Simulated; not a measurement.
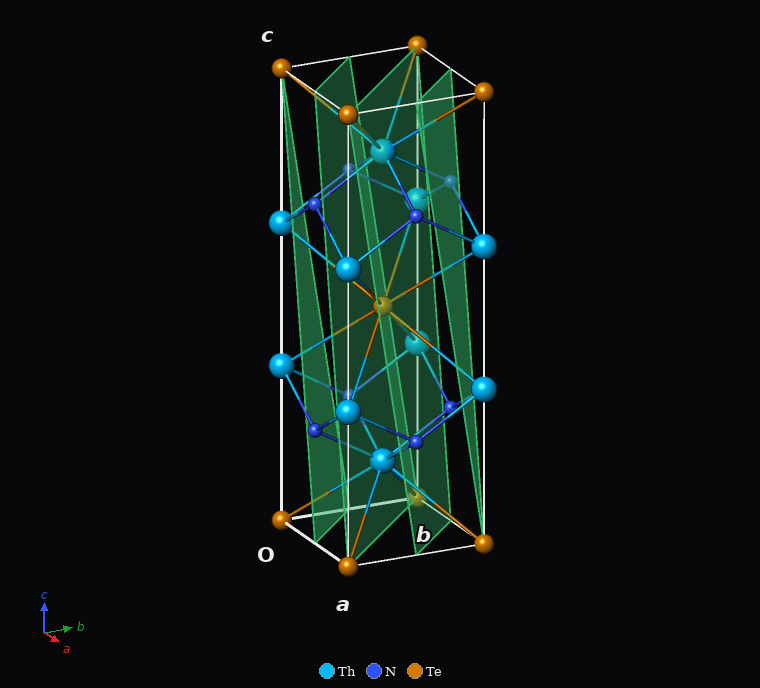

Every member of one family of equally spaced planes, hx + ky + lz = a whole number, that cuts the unit cell is shaded (one member passes through the origin O, touching the cell only at an edge or corner). Crystal: Th₂TeN₂, the input geometry of an electronic-structure calculation (not necessarily at equilibrium). Geometry calculated from the standardised cell; symmetry tolerance 0.002 Å.

a = 4.218 Å, b = 4.218 Å, c = 13.411 Å, α = 90.00°, β = 90.00°, γ = 90.00°.

### Index the planes.

(2 2 1); the opposite sign names the same planes. The member next to the origin meets the axes a at 1/2, b at 1/2, c at 1.

### What is the spacing?

d = 1.482 Å.

### Which atoms of the cell lie in these planes (within 0.03 Å)?

1 of the 2 Te.

### The space group is No. 139, I4/mmm. How many reflections hkl are equivalent to this one (itself included), and does it occur?

8 reflections are equivalent in the Laue class 4/mmm. The reflection is systematically absent, by the centring.

Time and hardware: the PBEsol single point behind this (5 atoms in its input) took 5.9 s of wall time on 8 threads of Intel Xeon Platinum 8259CL (Skylake/Cascade Lake), with a peak memory of 0.66 GiB. The host was shared, and the program was a development build.
